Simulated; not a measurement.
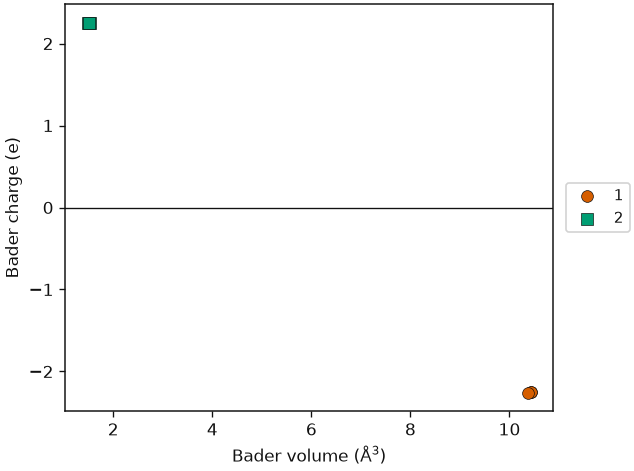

Bader charges of the atoms (positive: electrons lost), against the volumes of their basins.

System: BN, space group R3m (No. 160), 6 atoms in the cell.

Method: DFT r2SCAN, scalar-relativistic, plane waves, PAW, no spin polarisation, 12×12×12 k mesh, Gaussian smearing of 0.02 eV.

### Which number is which element?

1 is N; 2 is B. The Bader charges are B +2.25 e and N −2.25 e.

The structure is an invented one, so it need not be a known or stable phase.

Run time: the r2SCAN single point behind this (6 atoms in its input) took 2.5 min on one thread of Arm Neoverse V2, with a peak memory of 0.66 GiB. The host was shared, and the program was a development build.
